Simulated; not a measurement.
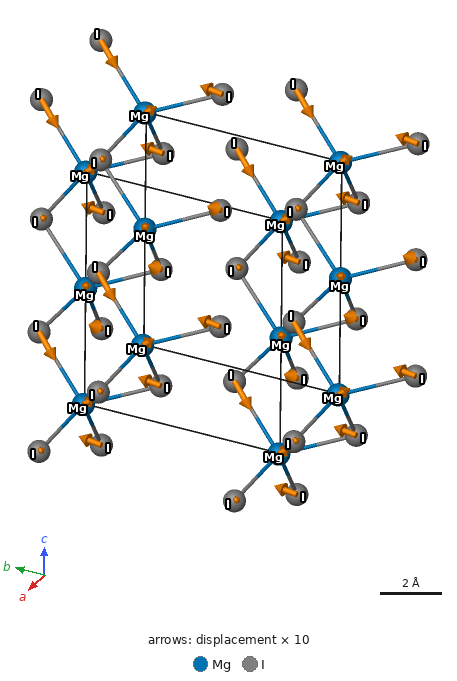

This is a relaxation of solid MgI2 (a generated structure, set up in P1) (coarse preliminary run). The starting structure is drawn; orange arrows show the displacements (the part carried along by the change of the cell is left out), 10 times their true length.

Style: ball-and-stick. Shown: the cell of the calculation, from a free direction.

Method: DFT PBE, scalar-relativistic, plane waves, PAW. (plane-wave cutoff 420 eV; k-point mesh 4 × 2 × 2; occupations gaussian; smearing width 0.1 eV; no spin polarisation; cell and atoms relaxed; force threshold 0.025 eV/Å; at most 60 steps)

Question: What did the optimiser do to the structure, and how much energy did it gain?

Answer: After 2 accepted moves (3 points after the start) the energy has fallen by 11.3 meV per atom. Largest force component: 0.56 eV/Å at the start, 0.0064 eV/Å at the end. The pressure goes from −0.02 to −0.01 GPa. At 1 point the geometry stayed and the basis and grid were re-selected for the new cell (energy shift of 0.1 meV per atom at most each time). The largest move relative to the cell is that of an I atom, 0.12 Å along [0 −2 −3]. By element the largest moves are I 0.12 Å, Mg 0.05 Å. The drawn cell changes as follows: a 4.450 → 4.416 Å (−0.8 %), b 7.224 → 7.380 Å (+2.2 %), c 8.758 → 8.831 Å (+0.8 %), α 89.3° → 89.6°, β 91.2° → 90.7°; the volume changes by +2.2 %. Some distances before and after: I–Mg 2.661 → 2.771 Å, I–Mg 2.876 → 2.771 Å, I–Mg 2.855 → 2.771 Å, I–Mg 2.700 → 2.771 Å. Among the angles between lasting bonds that change: I–Mg–I 114.7° → 111.9°, I–Mg–I 107.7° → 105.7°. The space group, which depends on the tolerance, stays P1 (No. 1).

The PBE cell relaxation behind this (6 atoms in its input) took 54 s of wall time on one thread of Arm Neoverse V1, with a peak memory of 0.47 GiB. Launch command: `dft run input.yaml --threads 1 --pin off --max-ram 2048MiB --backend cpu --events-out ev --progress --plain --runs-dir out`. The host was shared, so the time is rough. The program was a development build.
